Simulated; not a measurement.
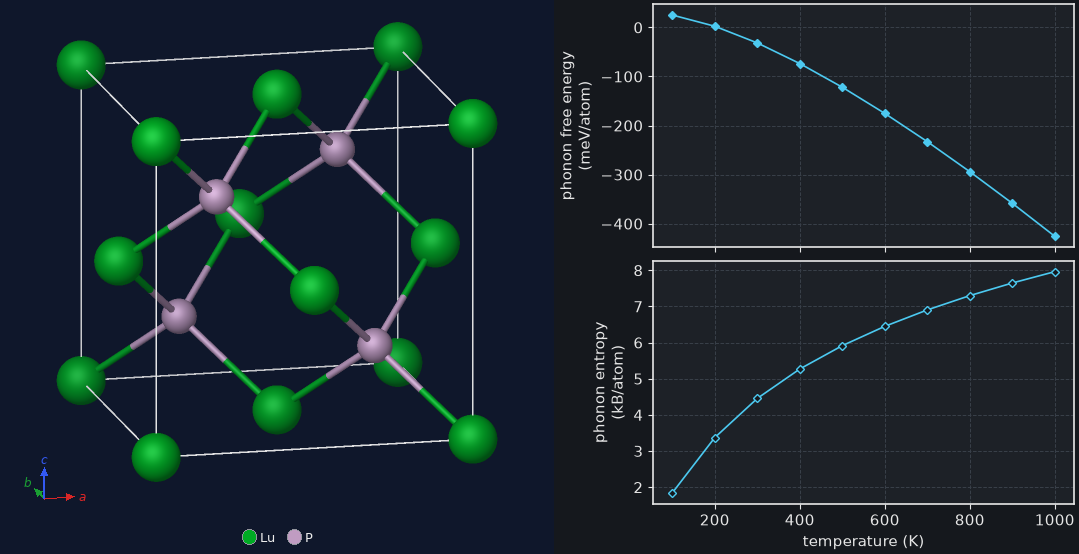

Plotted: phonon free energy and phonon entropy against temperature for LuP, space group F-43m (No. 216) (cell built by us, not taken from a database). The conventional cell is drawn beside the plot.

Cell as given: a = 4.305 Å, b = 4.305 Å, c = 4.305 Å, α = 60.00°, β = 60.00°, γ = 60.00°; 2 atoms.

Method: plane-wave density functional theory, PAW datasets, Gaussian smearing 0.05 eV: harmonic lattice thermodynamics at fixed volume from displacements in the supercell given; kB is Boltzmann's constant. Level: PBEsol, no spin polarisation.

- PAW set: soft_2
- wave cutoff: 420 eV
- symmetry use: detected
- k mesh of unit cell: 6×6×6
- supercell: (2, 2, 2)

**Read off the course of the phonon free energy.**

It falls from 25 meV/atom at temperature 100 K to −426 meV/atom at 1000 K.

**How does the phonon entropy vary with temperature?**

It rises from 1.841 kB/atom at temperature 100 K to 7.962 kB/atom at 1000 K.

The computed values:

```tsv
temperature (K)	phonon free energy (meV/atom)	phonon entropy (kB/atom)
100	25	1.841
200	2	3.371
300	-32	4.455
400	-74	5.269
500	-122	5.915
600	-175	6.449
700	-233	6.903
800	-294	7.299
900	-358	7.648
1000	-426	7.962
```

Timing: the PBEsol phonon run behind this needed 49 s of wall time on 4 threads of Arm Neoverse V2, with a peak memory of 1.7 GiB. Launch command: `dft run input.yaml --threads 4 --pin off --max-ram 8192MiB --backend cpu --events-out ev --progress --plain --runs-dir out`. The host was shared with other jobs. The program was a development build.
